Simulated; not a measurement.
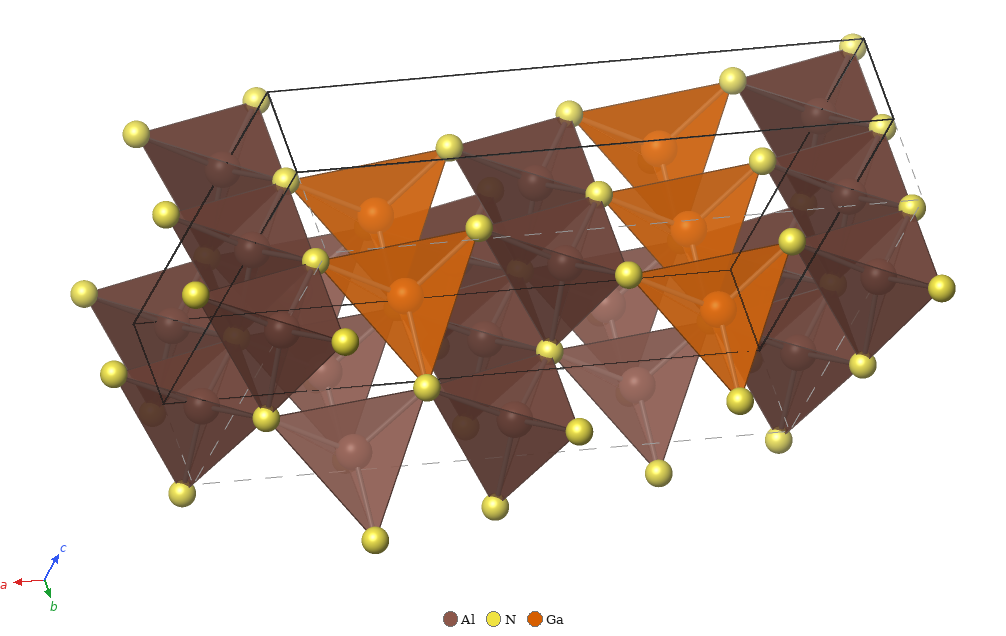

We look at a polyhedral model of the crystal from a general direction. A 1×2×1 array of cells is drawn; the conventional unit cell has the solid edges. Some atoms of the next cells are drawn as well.

Al3GaN4, space group Cm (No. 8), a = 11.44 Å, b = 3.13 Å, c = 5.41 Å, α = 90.00°, β = 118.23°, γ = 90.00°.

Computed with difference of finished runs, DFT, HSE06, plane waves, PAW. Settings: a basis cut at 420 eV.

Is it conducting or gapped at this level?

An insulator at this level, with a gap of 4.89 eV.

Its origin is a structure type filled with these elements by a generator (whether the compound takes this form wasn't checked). Earlier steps of the study, as a rule a relaxation of our own, may have changed the cell and positions, so they can lie some per cent off the listed ones. It was the input of a calculation with the program.
